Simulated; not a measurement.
**EuSe: density, localisation and related maps**

Input file:

```
crystal:
  lattice:
    - [0.0, 3.0940896205, 3.0940896205]
    - [3.0940896205, 0.0, 3.0940896205]
    - [3.0940896205, 3.0940896205, 0.0]
  atoms:
    - { symbol: Eu, position: [0.5, 0.5, 0.5], spin: 7.48 }
    - { symbol: Se, position: [0.0, 0.0, 0.0] }
basis:
  ecutwfc: 420
  ecutrho_ratio: 4
kpoints:
  mp_grid: { grid: [10, 10, 10] }
hamiltonian:
  xc: pbe
scf:
  occupations: { method: gaussian, width: 0.05 }
output:
  forces: true
  stress: true
  eigenvalues: true
  populations: true
  write_density: true
  write_potential: true
  elf: true
  volumetric_format: npy
magnetization:
  spin_polarized: true
```

Command:

```sh
dft run input.yaml --threads 2 --pin off --max-ram 2662MiB --backend cpu --events-out ev --progress --plain --runs-dir out
```

Below, planes, directions and counts refer to the conventional cell (a = 6.19 Å, b = 6.19 Å, c = 6.19 Å, α = 90.00°, β = 90.00°, γ = 90.00°).

Space group Fm-3m; started from the rocksalt prototype; changed on purpose from its base cell (volume × 1.040); no Hubbard U on the f states and no spin–orbit coupling; spin-polarised.

Computed with an electronic-structure code, DFT PBE, scalar-relativistic, plane waves, PAW.

Core electrons are frozen (PAW), and the valence fields are smoothed inside the atomic spheres.

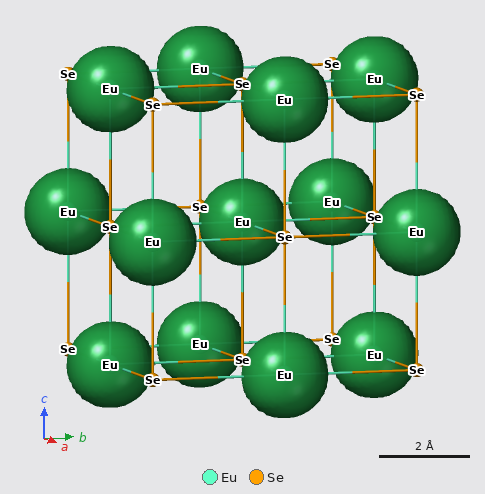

Figure 1. Isosurfaces of the spin density (up minus down) at +0.15 (green) and −0.15 e/Å³ (red), seen slightly off an axis. Sticks mark near contacts.

Which atoms carry the moments, and with what signs?

The largest spin moments sit on Eu: +6.8 μB (×4) in one cell of 8 atoms, with smaller moments on Se (up to −0.06 μB): parallel main moments, as the calculation's own cell holds one site of this kind. The cell of the calculation (2 atoms) carries 7.0 μB of net spin moment. Only one sign reaches the isovalue.

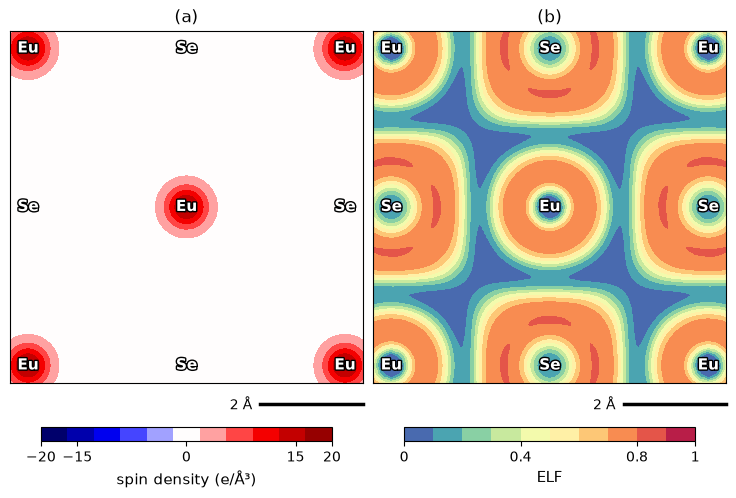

Figure 2. (a) spin density (up minus down); (b) electron localisation function on the (001) plane of the conventional cell.

What does the map show?

- The plane passes through Eu and Se nuclei.
- Eu–Se (3.09 Å): the ELF is about 0.20 at the midpoint (no localised pair shows between them).
- The features right at Eu lie inside the PAW spheres, where the map follows smoothed inner orbitals and isn't to be read closely.

Does the calculation make it a metal, or give it a gap?

It has no gap at the Fermi level in this calculation; for some compounds with open d or f shells that is a failure of the functional, or of the magnetic order tried, and not a property.

The PBE single point behind this (2 atoms in its input) took 6.2 s of wall time on 2 threads of Arm Neoverse V2, with a peak memory of 0.45 GiB. The host was shared, so the time is rough. The program was a development build.
